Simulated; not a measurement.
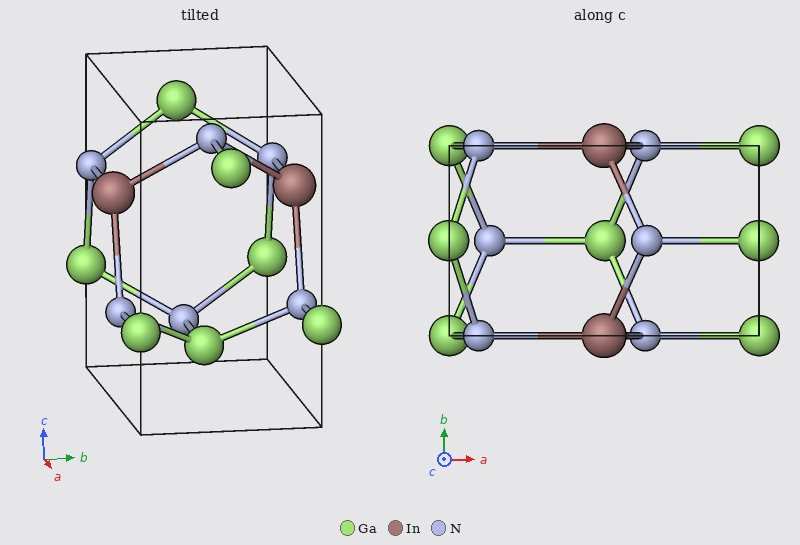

This ball-and-stick model is shown slightly off an axis and along the c axis. The wireframe shows the conventional unit cell.

InGa₃N₄, space group Pm (No. 6), a = 5.322 Å, b = 3.263 Å, c = 5.693 Å, α = 90.00°, β = 90.12°, γ = 90.00°. The structure comes from a structure type filled with these elements by a generator (whether the compound takes this form wasn't checked). Earlier steps of the study, as a rule a relaxation of our own, may have changed the cell and positions, so they can lie some per cent off the listed ones. The program was used for an electronic-structure calculation on it.

This one geometry was computed with an electronic-structure code (DFT, plane waves, PAW) at five levels of theory: PBE0, PBE, PBE with spin-orbit coupling, HSE06 and r2SCAN. It was relaxed beforehand with r2SCAN.

**Which level gives the highest pressure at this volume, and what does that say about its equilibrium volume?**

Highest: PBE (5.5 GPa) and PBE with spin-orbit coupling (5.4 GPa), which points to the largest equilibrium volume. Lowest, with the smallest volume: PBE0 (-0.7 GPa) and HSE06 (-0.5 GPa). Levels within 0.5 GPa of each other can't be told apart.

**How does the band gap change with the level of theory?**

PBE: a gap of 1.00 eV, direct; PBE with spin-orbit coupling: a gap of 1.01 eV, direct; r2SCAN: a gap of 1.36 eV, direct; HSE06: a gap of 2.17 eV, direct; PBE0: a gap of 2.86 eV, direct.

**Collect the results in a table.**

| level | cutoff (eV) | k-mesh of the run's cell | gap (eV) | pressure (GPa) |
| --- | --- | --- | --- | --- |
| PBE0 | 420 | 4×4×4 | 2.86 | -0.7 |
| PBE | 420 | 6×8×4 | 1.00 | 5.5 |
| PBE with spin-orbit coupling | 420 | 6×8×4 | 1.01 | 5.4 |
| HSE06 | 420 | 4×4×4 | 2.17 | -0.5 |
| r2SCAN | 500 | 6×8×4 | 1.36 | 0.0 |

Gaps are taken on the k-mesh, the band path or extra points of each run.

Run times: 5 timed runs behind this (inputs of 8 atoms) needed 14 s to 2.2 min of wall time each (median 65 s), on 4 threads of Arm Neoverse V2. For example: PBE band structure, 14 s; r2SCAN single point, 21 s; PBE0 single point, 2.1 min; HSE06 single point, 2.2 min. Launch command: `dft run input.yaml --threads 4 --pin off --max-ram 6451MiB --backend cpu --events-out ev --progress --plain --runs-dir out`. This isn't a like-for-like benchmark. The hosts were shared, and the program was a development build.
